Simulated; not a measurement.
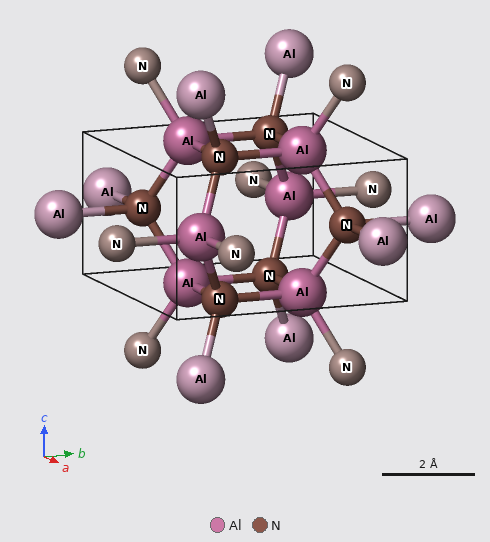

*The starting structure (ball-and-stick view of the cell of the calculation, seen slightly off an axis; neighbours outside the cell are drawn fainter).*

Near neighbours in the crystal (not all of them lie inside the picture): Al has 4 N at 1.91 to 1.96 Å; N has 4 Al at 1.91 to 1.96 Å.

## Run report: AlN, geometry relaxation

AlN (8 atoms in the cell), computed with DFT PBE, scalar-relativistic, plane waves, PAW, no spin polarisation.

The structure was made by a generator, so it may or may not be a known phase.

### What the program printed
```
Engine: dft, aarch64-unknown-linux-gnu
Pseudopotentials: kind: paw
Pseudopotential: Al, paw, valence charge 3, recommended cutoff 420 eV (normal), Al.paw
Pseudopotential: N, paw, valence charge 5, recommended cutoff 420 eV (normal), N.paw
Functional definition: PBE
  parameter kappa = 0.804
  parameter beta = 0.06672455060314922
  exchange = pbe_x(kappa = kappa, mu = beta*pi^2/3)
  correlation = pbe_c(beta = beta)
Crystal: 8 atoms, lattice volume = 93.978 Å³
Basis set: ecut = 420 eV, 1815 PW (Γ), exchange–correlation on 80×80×48 points (8 copies of the dense FFT grid, shifted against one another)
Bands: 24, of which v1, the nominal top of the filled ones, is band 16 counted from 1 (15 counted from 0)
Symmetry: 16 space group operations
Space group: P42/mnm (ITA 136), of the structure as read, at distance tolerance 4.5e-5 Å
k-points: 30 of 128
Non-local potential: Al, projectors of the file, l = 0: 2, l = 1: 2, l = 2: 1
Non-local potential: N, projectors of the file, l = 0: 2, l = 1: 2, l = 2: 1
PAW form: soft (Blöchl's): semilocal exchange-correlation on the pseudo side does not see the compensation charge
PAW one-centre angular grid: Al, 110 points (default); XC on 64 Gauss nodes
PAW one-centre angular grid: N, 110 points (default); XC on 64 Gauss nodes
Initial density: superposition of atomic densities (neutral atoms: chi_scale 0, normalization atom), corrected by the library's trained network
Initial wavefunctions: pseudopotential atomic-orbital guess
Functional: x = pbe(κ = 0.804, μ = 0.2195149727645171), c = pbe(β = 0.06672455060314922)
SCF iter   1: F=—  HF=-3696.605976 eV  |F-HF|=—  |Δ(HF+E_count)|=         —  Δρ=1.22e-3  dr2=9.21e-4  ethr=1.77e-3  ⟨swp⟩=6.3  Hψ=3947  notcnv=0  defer=1
preconditioner: auto → none  [insulator: Δε(μ)=3.334 eV  Ē_g=12.460 eV  σ=0.020 eV  W_gap=1.00  n_scr=10 (ndim 8)  ℏωp=21.7 eV  f_vac=0.000  D(μ)=0.00/eV (n_scr^D=0)  ε∞_Penn≈4.0]
SCF iter   2: F=—  HF=-3696.606273 eV  |F-HF|=—  |Δ(HF+E_count)|=   2.98e-4  Δρ=4.76e-4  dr2=9.34e-5  ethr=2.88e-6  ⟨swp⟩=2.0  Hψ=1466  notcnv=0  defer=35
SCF iter   3: F=—  HF=-3696.606116 eV  |F-HF|=—  |Δ(HF+E_count)|=   1.57e-4  Δρ=1.15e-4  dr2=4.66e-6  ethr=2.92e-7  ⟨swp⟩=2.1  Hψ=987  notcnv=0  defer=35
SCF iter   4: F=—  HF=-3696.606129 eV  |F-HF|=—  |Δ(HF+E_count)|=   1.25e-5  Δρ=1.63e-5  dr2=2.24e-7  ethr=1.46e-8  ⟨swp⟩=2.0  Hψ=1073  notcnv=0  defer=35
iter 5 did not close the SCF: its close was put off for the readings that it lacked (scf_convergence_deferred on its scf_iter line)
SCF iter   5: F=-3696.606129 eV  HF=-3696.606129 eV  |F-HF|=6.80e-9  |Δ(HF+E_count)|=   5.79e-8  Δρ=3.37e-6  dr2=4.83e-9  ethr=6.99e-10  ⟨swp⟩=2.2  Hψ=1012  notcnv=0  defer=35
SCF iter   6: F=-3696.606129 eV  HF=-3696.606129 eV  |F-HF|=7.73e-11  |Δ(HF+E_count)|=   7.61e-9  Δρ=6.76e-7  dr2=2.70e-10  ethr=1.51e-11  ⟨swp⟩=8.1  Hψ=4077  notcnv=0
SCF 1 converged in 6 iterations: F = -3696.606129 eV  dr2 = 2.70e-10
  greatest PAW one-centre occupation: 0.784 electrons in one spin orbital (limit 2), on the N atom at site 7 (counted from 0), in its partial waves of l = 0
relax step   1: F+E_penalty+E_count = -3696.60612862 eV  Δ(F+E_penalty+E_count) = +0.000e0 eV  max|allowed force component| = 3.263e-2 eV/Å  Δτ_max = 0.0000 Å  P = -9.468 GPa  Ω = 93.978 Å³  fix = [volume]  reactions: volume -9.468 GPa  (6 SCF iters, accepted)
Basis set: ecut = 420 eV, 1807 PW (Γ), exchange–correlation on 80×80×48 points (8 copies of the dense FFT grid, shifted against one another)
Initial density: handed on by an earlier stage of this run
Initial wavefunctions: those handed on with the density
iter 1 solved again at ethr=4.96e-7 eV; its pass at ethr=3.10e-3 eV (dr2=1.59e-4 eV) is discarded
SCF iter   1: F=—  HF=-3696.607306 eV  |F-HF|=—  |Δ(HF+E_count)|=         —  Δρ=4.11e-4  dr2=1.71e-4  ethr=4.96e-7  ⟨swp⟩=2.6  Hψ=4012  notcnv=0
preconditioner: auto → none  [insulator: Δε(μ)=3.348 eV  Ē_g=12.465 eV  σ=0.020 eV  W_gap=1.00  n_scr=10 (ndim 8)  ℏωp=21.7 eV  f_vac=0.000  D(μ)=0.00/eV (n_scr^D=0)  ε∞_Penn≈4.0]
SCF iter   2: F=—  HF=-3696.606913 eV  |F-HF|=—  |Δ(HF+E_count)|=   3.93e-4  Δρ=1.71e-4  dr2=2.08e-5  ethr=4.96e-7  ⟨swp⟩=2.6  Hψ=1197  notcnv=0
SCF iter   3: F=—  HF=-3696.606913 eV  |F-HF|=—  |Δ(HF+E_count)|=   6.54e-7  Δρ=3.44e-5  dr2=7.05e-7  ethr=6.48e-8  ⟨swp⟩=2.0  Hψ=1184  notcnv=0
iter 4 did not close the SCF: its close was put off for the readings that it lacked (scf_convergence_deferred on its scf_iter line)
SCF iter   4: F=-3696.606913 eV  HF=-3696.606913 eV  |F-HF|=1.23e-8  |Δ(HF+E_count)|=   3.28e-7  Δρ=5.69e-6  dr2=1.35e-8  ethr=2.20e-9  ⟨swp⟩=2.1  Hψ=1202  notcnv=0
iter 5 did not close the SCF: its close was put off for the readings that it lacked (scf_convergence_deferred on its scf_iter line)
SCF iter   5: F=-3696.606913 eV  HF=-3696.606913 eV  |F-HF|=2.77e-11  |Δ(HF+E_count)|=   1.39e-8  Δρ=3.05e-7  dr2=4.74e-11  ethr=4.22e-11  ⟨swp⟩=2.7  Hψ=1293  notcnv=0
SCF iter   6: F=-3696.606913 eV  HF=-3696.606913 eV  |F-HF|=6.82e-12  |Δ(HF+E_count)|=  4.77e-11  Δρ=1.17e-7  dr2=1.13e-11  ethr=1.00e-12  ⟨swp⟩=3.5  Hψ=2938  notcnv=0
SCF 2 converged in 6 iterations: F = -3696.606913 eV  dr2 = 1.13e-11
relax step   2: F+E_penalty+E_count = -3696.60691315 eV  Δ(F+E_penalty+E_count) = -7.845e-4 eV  max|allowed force component| = 1.515e-2 eV/Å  Δτ_max = 0.0030 Å  P = -9.389 GPa  Ω = 93.978 Å³  fix = [volume]  reactions: volume -9.389 GPa  (6 SCF iters, dr2 threshold 3.71e-7 eV, accepted)
iter 1 solved again at ethr=1.35e-8 eV; its pass at ethr=3.10e-3 eV (dr2=4.31e-6 eV) is discarded
SCF iter   1: F=—  HF=-3696.607298 eV  |F-HF|=—  |Δ(HF+E_count)|=         —  Δρ=6.05e-5  dr2=4.56e-6  ethr=1.35e-8  ⟨swp⟩=2.5  Hψ=3611  notcnv=0
preconditioner: auto → none  [insulator: Δε(μ)=3.349 eV  Ē_g=12.464 eV  σ=0.020 eV  W_gap=1.00  n_scr=10 (ndim 8)  ℏωp=21.7 eV  f_vac=0.000  D(μ)=0.00/eV (n_scr^D=0)  ε∞_Penn≈4.0]
SCF iter   2: F=—  HF=-3696.606950 eV  |F-HF|=—  |Δ(HF+E_count)|=   3.48e-4  Δρ=1.74e-5  dr2=2.40e-7  ethr=1.35e-8  ⟨swp⟩=2.0  Hψ=1200  notcnv=0
SCF iter   3: F=—  HF=-3696.606950 eV  |F-HF|=—  |Δ(HF+E_count)|=   3.11e-8  Δρ=6.74e-6  dr2=2.83e-8  ethr=7.50e-10  ⟨swp⟩=2.0  Hψ=1180  notcnv=0
iter 4 did not close the SCF: its close was put off for the readings that it lacked (scf_convergence_deferred on its scf_iter line)
SCF iter   4: F=-3696.606950 eV  HF=-3696.606950 eV  |F-HF|=1.96e-10  |Δ(HF+E_count)|=   1.36e-8  Δρ=1.16e-6  dr2=8.75e-10  ethr=8.85e-11  ⟨swp⟩=2.0  Hψ=1201  notcnv=0
iter 5 did not close the SCF: its close was put off for the readings that it lacked (scf_convergence_deferred on its scf_iter line)
SCF iter   5: F=-3696.606950 eV  HF=-3696.606950 eV  |F-HF|=2.09e-11  |Δ(HF+E_count)|=  1.42e-10  Δρ=2.19e-7  dr2=2.13e-11  ethr=2.73e-12  ⟨swp⟩=2.0  Hψ=1074  notcnv=0
SCF iter   6: F=-3696.606950 eV  HF=-3696.606950 eV  |F-HF|=9.09e-13  |Δ(HF+E_count)|=  2.41e-11  Δρ=3.32e-8  dr2=4.59e-13  ethr=1.00e-12  ⟨swp⟩=3.9  Hψ=2741  notcnv=0
SCF 3 converged in 6 iterations: F = -3696.606950 eV  dr2 = 4.59e-13
relax step   3: F+E_penalty+E_count = -3696.60694981 eV  Δ(F+E_penalty+E_count) = -3.666e-5 eV  max|allowed force component| = 9.096e-3 eV/Å  Δτ_max = 0.0004 Å  P = -9.380 GPa  Ω = 93.978 Å³  energy of the carried Pulay correction = +8.418e-17 eV  fix = [volume]  reactions: volume -9.380 GPa  (6 SCF iters, accepted)
Initial wavefunctions: pseudopotential atomic-orbital guess (no wavefunctions were taken with the density)
iter 1 solved again at ethr=3.95e-8 eV; its pass at ethr=3.10e-3 eV (dr2=1.26e-5 eV) is discarded
SCF iter   1: F=—  HF=-3696.607140 eV  |F-HF|=—  |Δ(HF+E_count)|=         —  Δρ=2.43e-5  dr2=1.10e-7  ethr=3.95e-8  ⟨swp⟩=3.0  Hψ=5945  notcnv=0
SCF iter   2: F=—  HF=-3696.606795 eV  |F-HF|=—  |Δ(HF+E_count)|=   3.45e-4  Δρ=1.30e-5  dr2=4.52e-8  ethr=3.43e-10  ⟨swp⟩=3.1  Hψ=1523  notcnv=0
SCF iter   3: F=—  HF=-3696.606795 eV  |F-HF|=—  |Δ(HF+E_count)|=   4.22e-8  Δρ=8.47e-6  dr2=1.28e-8  ethr=1.41e-10  ⟨swp⟩=2.0  Hψ=1077  notcnv=0
iter 4 did not close the SCF: its close was put off for the readings that it lacked (scf_convergence_deferred on its scf_iter line)
SCF iter   4: F=-3696.606795 eV  HF=-3696.606795 eV  |F-HF|=1.01e-10  |Δ(HF+E_count)|=   4.45e-8  Δρ=7.41e-7  dr2=2.57e-10  ethr=4.00e-11  ⟨swp⟩=2.0  Hψ=1200  notcnv=0
iter 5 did not close the SCF: its close was put off for the readings that it lacked (scf_convergence_deferred on its scf_iter line)
SCF iter   5: F=-3696.606795 eV  HF=-3696.606795 eV  |F-HF|=2.14e-11  |Δ(HF+E_count)|=  1.36e-10  Δρ=3.94e-7  dr2=9.43e-11  ethr=1.00e-12  ⟨swp⟩=1.9  Hψ=990  notcnv=0
SCF iter   6: F=-3696.606795 eV  HF=-3696.606795 eV  |F-HF|=1.82e-12  |Δ(HF+E_count)|=  9.09e-13  Δρ=1.71e-7  dr2=1.80e-11  ethr=1.00e-12  ⟨swp⟩=4.1  Hψ=2903  notcnv=0
SCF 4 converged in 6 iterations: F = -3696.606795 eV  dr2 = 1.80e-11
relax step   4: F+E_penalty+E_count = -3696.60679483 eV  Δ(F+E_penalty+E_count) = +1.550e-4 eV  max|allowed force component| = 9.216e-3 eV/Å  Δτ_max = 0.0000 Å  P = -9.381 GPa  Ω = 93.978 Å³  fix = [volume]  reactions: volume -9.381 GPa  stress off target by 8.18e-2 GPa on what of the cell is left free  SCF on the basis re-selected at this cell (its energy is not comparable with the rows above)  (6 SCF iters)
```

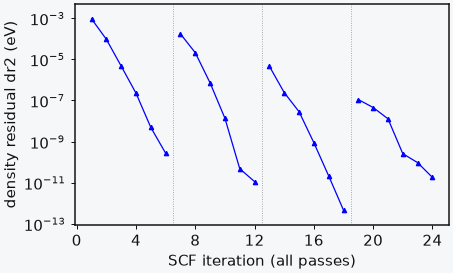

*Convergence of the self-consistent field: density residual dr2 against the SCF iteration. The dotted lines part the SCF passes of the relaxation: geometry steps, rejected trials and re-solves on a re-selected basis.*

The passes take 6, 6, 6 and 6 iterations.

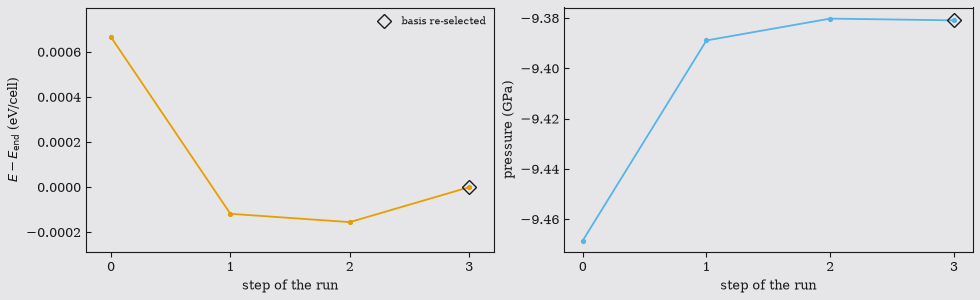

*Progress of the relaxation, step by step (the first geometry is step 0 here and step 1 in the log).*

Over 2 geometry steps the energy falls by 0.8 meV per cell of the calculation. The largest force component goes from 0.033 to 0.0092 eV/Å. The pressure goes from −9.47 to −9.38 GPa. The atoms keep their places relative to the cell (all moves are under 0.005 Å). The space group stays P4_2/mnm (No. 136). A last SCF at the same geometry on a re-selected plane-wave basis shifts the energy by +0.2 meV per cell of the calculation. (Atoms are counted from 1 in the order of the input.)

```
basis re-selected at this cell: Δ(F+E_penalty+E_count) = +1.550e-4 eV, ΔP = -0.001 GPa vs the last step (what re-selecting the basis moved, of the pressure what is left beyond the Pulay correction that the steps carried, after the strain that the cell walked since its last selection, with what the two solves' SCF thresholds leave and, on support functions, any second-order correction that the steps lacked; it is no measure of the basis error at this ecutwfc). This SCF's stress stands 8.18e-2 GPa from its target on what of the cell is left free (relax.cell.stress_tol is 1.00e-1 GPa) and its largest allowed force component is 9.22e-3 eV/Å (relax.f_tol is 1.00e-2 eV/Å): within both
SCF converged after 6 iterations
Free energy (F): -3696.606795 eV
Harris-Foulkes:  -3696.606795 eV  (|F-HF|=1.82e-12)
Internal energy: -3696.606795 eV  (E = F + TS)
E sigma→0 (E₀):  -3696.606795 eV
Fermi energy:    7.536804 eV
--- Per-component energies (eV) ---
  E_band       = 25.684747
  E_kinetic    = 624.796287
  E_local      = -982.676490  (includes V_loc(G=0)·N_el)
  E_nonlocal   = 219.164474
  E_hartree    = 341.029682
  E_xc         = -403.330888
  E_vxc        = -426.594122  (∫ρ·V_xc dr)
  E_paw        = -2378.692872  (= ΣΔE_a)
  E_vpaw       = -91.065169  (= ΣTr[D̂ρ^β])
  E_aug_tail   = 0.000386  (compensation charges beyond the density's cutoff)
  E_ewald      = -1116.897372
  E_smearing   = -0.000000  (= −TS)
  E_closure    = 0.000000  (closes the sum)
  Σ components = -3696.606795   (vs F -3696.606795, Δ=0.00e0)
--- Forces (eV/Å), atoms counted from 1 ---
  atom   1  Al    -0.00915648    -0.00915648     0.00000000
  atom   2  Al    -0.00915648     0.00915648     0.00000000
  atom   3  Al     0.00915648    -0.00915648     0.00000000
  atom   4  Al     0.00915648     0.00915648     0.00000000
  atom   5  N      0.00921630     0.00921630     0.00000000
  atom   6  N     -0.00921630    -0.00921630     0.00000000
  atom   7  N     -0.00921630     0.00921630     0.00000000
  atom   8  N      0.00921630    -0.00921630     0.00000000
  max |Σ_I F_I| component: 5.20e-18 eV/Å
--- Stress (GPa, compression-positive) ---
       -9.421775       0.000000       0.000000
        0.000000      -9.421775       0.000000
        0.000000       0.000000      -9.299026
  P = ⅓ Tr σ = -9.3809 GPa (-93.809 kbar)
--- Band table (eV; the first three rows and the last of 30) ---
  k-point 0: bands = ["-8.7763", "-6.9888", "-6.9888", "-6.7475", "0.1250", "1.3797", "2.2665", "2.2665", "3.2796", "4.0350", "5.1436", "5.1436", "5.4723", "5.7699", "5.7699", "5.8625", "9.2111", "11.7696", "12.2869", "12.3987", "12.3987", "14.4567", "16.0370", "16.4150"]
  k-point 1: bands = ["-8.6435", "-6.9051", "-6.9051", "-6.7245", "0.2716", "1.5489", "2.3860", "2.3860", "3.2199", "3.4502", "4.6084", "4.6084", "4.7832", "5.7105", "5.7105", "5.7609", "9.8347", "12.0591", "12.5644", "13.0113", "13.0113", "14.3598", "16.1113", "16.1332"]
  k-point 2: bands = ["-8.2696", "-6.7070", "-6.6894", "-6.6894", "0.6678", "2.0430", "2.4000", "2.6089", "2.6089", "2.8367", "3.6867", "3.6867", "3.7034", "5.3982", "5.4814", "5.4814", "10.8842", "11.7038", "13.6986", "14.0804", "14.2080", "14.2080", "14.4163", "14.9080"]
  k-point 29: bands = ["-7.0515", "-7.0515", "-6.4453", "-6.4453", "0.4224", "0.4224", "0.9964", "0.9964", "3.6449", "3.6449", "4.5343", "4.5343", "4.7892", "4.7892", "4.9644", "4.9644", "10.9293", "10.9293", "11.2322", "11.2322", "13.9010", "13.9010", "15.2446", "15.2446"]
--- Relaxed structure (3 steps of the walk, 3 accepted, 1 SCFs on fresh bases) ---
  F+E_penalty+E_count = -3696.60679483 eV   max|allowed force component| = 9.216e-3 eV/Å   (the final SCF, on the basis selected at the relaxed cell)
  cell:  # Å, volume = 93.9780 Å³
    - [5.448524224751736, 0.0, 0.0]
    - [0.0, 5.448524224751736, 0.0]
    - [0.0, 0.0, 3.165689323013985]
  atoms:
    - { symbol: Al, position: [0.6766780461526576, 0.6766780461526576, 0.0] }
    - { symbol: Al, position: [0.1766780461526575, 0.8233219538473425, 0.5] }
    - { symbol: Al, position: [0.8233219538473425, 0.1766780461526575, 0.5] }
    - { symbol: Al, position: [0.32332195384734247, 0.32332195384734247, 0.0] }
    - { symbol: N, position: [0.8163123017769625, 0.8163123017769625, 0.5] }
    - { symbol: N, position: [0.18368769822303774, 0.18368769822303774, 0.5] }
    - { symbol: N, position: [0.6836876982230377, 0.31631230177696223, 0.0] }
    - { symbol: N, position: [0.31631230177696223, 0.6836876982230377, 0.0] }
```

### Trajectory as extended XYZ (Å, eV, eV/Å), 4 frames, from step=1 to step=4
```
8
Lattice="5.4416 0.0000 0.0000 0.0000 5.4416 0.0000 0.0000 0.0000 3.1737" Properties=species:S:1:pos:R:3:forces:R:3 step=1 energy=-3696.60613 pressure_GPa=-9.47
Al    3.6830    3.6830    0.0000   -0.0210  -0.0210   0.0000
Al    0.9622    4.4794    1.5869   -0.0210   0.0210   0.0000
Al    4.4794    0.9622    1.5869    0.0210  -0.0210   0.0000
Al    1.7586    1.7586    0.0000    0.0210   0.0210   0.0000
N     4.4397    4.4397    1.5869    0.0326   0.0326   0.0000
N     1.0019    1.0019    1.5869   -0.0326  -0.0326   0.0000
N     3.7227    1.7189    0.0000   -0.0326   0.0326   0.0000
N     1.7189    3.7227    0.0000    0.0326  -0.0326   0.0000
8
Lattice="5.4480 0.0000 0.0000 0.0000 5.4480 0.0000 0.0000 0.0000 3.1663" Properties=species:S:1:pos:R:3:forces:R:3 step=2 energy=-3696.60691 pressure_GPa=-9.39
Al    3.6868    3.6868    0.0000   -0.0152  -0.0152   0.0000
Al    0.9628    4.4852    1.5831   -0.0152   0.0152   0.0000
Al    4.4852    0.9628    1.5831    0.0152  -0.0152   0.0000
Al    1.7612    1.7612    0.0000    0.0152   0.0152   0.0000
N     4.4470    4.4470    1.5831    0.0142   0.0142   0.0000
N     1.0010    1.0010    1.5831   -0.0142  -0.0142   0.0000
N     3.7250    1.7230    0.0000   -0.0142   0.0142   0.0000
N     1.7230    3.7250    0.0000    0.0142  -0.0142   0.0000
8
Lattice="5.4485 0.0000 0.0000 0.0000 5.4485 0.0000 0.0000 0.0000 3.1657" Properties=species:S:1:pos:R:3:forces:R:3 step=3 energy=-3696.60695 pressure_GPa=-9.38
Al    3.6869    3.6869    0.0000   -0.0090  -0.0090   0.0000
Al    0.9626    4.4859    1.5828   -0.0090   0.0090   0.0000
Al    4.4859    0.9626    1.5828    0.0090  -0.0090   0.0000
Al    1.7616    1.7616    0.0000    0.0090   0.0090   0.0000
N     4.4477    4.4477    1.5828    0.0091   0.0091   0.0000
N     1.0008    1.0008    1.5828   -0.0091  -0.0091   0.0000
N     3.7251    1.7234    0.0000   -0.0091   0.0091   0.0000
N     1.7234    3.7251    0.0000    0.0091  -0.0091   0.0000
8
Lattice="5.4485 0.0000 0.0000 0.0000 5.4485 0.0000 0.0000 0.0000 3.1657" Properties=species:S:1:pos:R:3:forces:R:3 step=4 energy=-3696.60680 pressure_GPa=-9.38
Al    3.6869    3.6869    0.0000   -0.0092  -0.0092   0.0000
Al    0.9626    4.4859    1.5828   -0.0092   0.0092   0.0000
Al    4.4859    0.9626    1.5828    0.0092  -0.0092   0.0000
Al    1.7616    1.7616    0.0000    0.0092   0.0092   0.0000
N     4.4477    4.4477    1.5828    0.0092   0.0092   0.0000
N     1.0008    1.0008    1.5828   -0.0092  -0.0092   0.0000
N     3.7251    1.7234    0.0000   -0.0092   0.0092   0.0000
N     1.7234    3.7251    0.0000    0.0092  -0.0092   0.0000
```

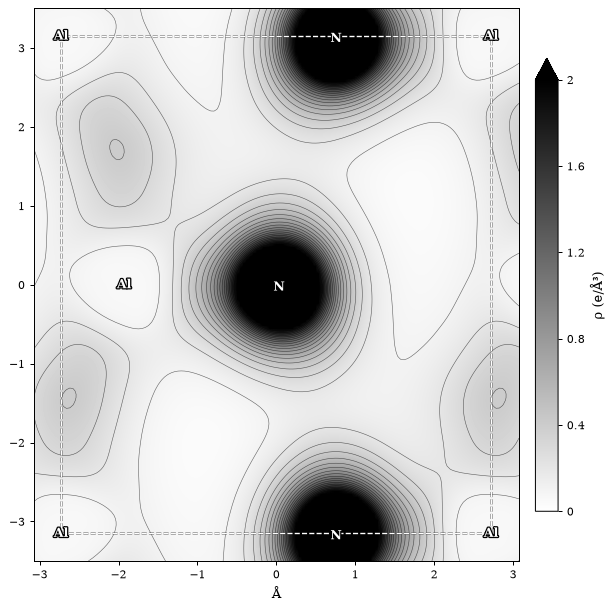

*Valence electron density on the (101) plane of the conventional cell.*

The section cuts through Al and N sites. Al–N (1.96 Å): ρ at the midpoint is about 0.6 e/Å³. Away from the nuclei the density in this plane falls to 0.03 e/Å³ at its lowest. In a PAW calculation such maps are meaningful between the atoms, not at the nuclei.

This output came from the following input.

### Input file
```yaml
crystal:
  lattice:
    - [5.441601927, 0.0, 0.0]
    - [0.0, 5.441601927, 0.0]
    - [0.0, 0.0, 3.1737486345]
  atoms:
    - { symbol: Al, position: [0.6768244422, 0.6768244422, 0.0] }
    - { symbol: Al, position: [0.1768244422, 0.8231755578, 0.5] }
    - { symbol: Al, position: [0.8231755578, 0.1768244422, 0.5] }
    - { symbol: Al, position: [0.3231755578, 0.3231755578, 0.0] }
    - { symbol: "N", position: [0.8158751969, 0.8158751969, 0.5] }
    - { symbol: "N", position: [0.1841248031, 0.1841248031, 0.5] }
    - { symbol: "N", position: [0.6841248031, 0.3158751969, 0.0] }
    - { symbol: "N", position: [0.3158751969, 0.6841248031, 0.0] }
basis:
  ecutwfc: 420
kpoints:
  mp_grid: { grid: [4, 4, 8] }
hamiltonian:
  xc: pbe
scf:
  occupations: { method: gaussian, width: 0.02 }
output:
  forces: true
  stress: true
  eigenvalues: true
  write_density: true
  write_potential: true
  elf: true
  volumetric_format: npy
relax:
  adjacent_minimum: "off"
  f_tol: 0.01
  max_steps: 30
  cell: { stress_tol: 0.1, fix: [volume] }
```

Run as:
```bash
dft run input.yaml --threads 4 --pin off --max-ram 8192MiB --backend cpu --events-out ev --progress --plain --runs-dir out
```

### Results in brief

```csv
quantity,value
outcome,converged
space group (tolerance 0.01 Å),P4₂/mnm (136)
electrons treated,32
free energy,−3696.6068 eV
Fermi energy,7.537 eV
gap on the k-point mesh,3.35 eV
pressure,−9.38 GPa
final volume,93.98 Å³
largest force (length of the vector) at the end,0.013 eV/Å
final cell,"a = 5.449 Å, b = 5.449 Å, c = 3.166 Å, α = 90.00°, β = 90.00°, γ = 90.00°"
hardware,"4 threads of Arm Neoverse V2, 24 GiB of memory available, shared host"
wall time,5 s (CPU time 18 s)
peak memory,0.4 GiB
```

The cell is under a tension of 9.4 GPa at this level, so it is not at its equilibrium volume.
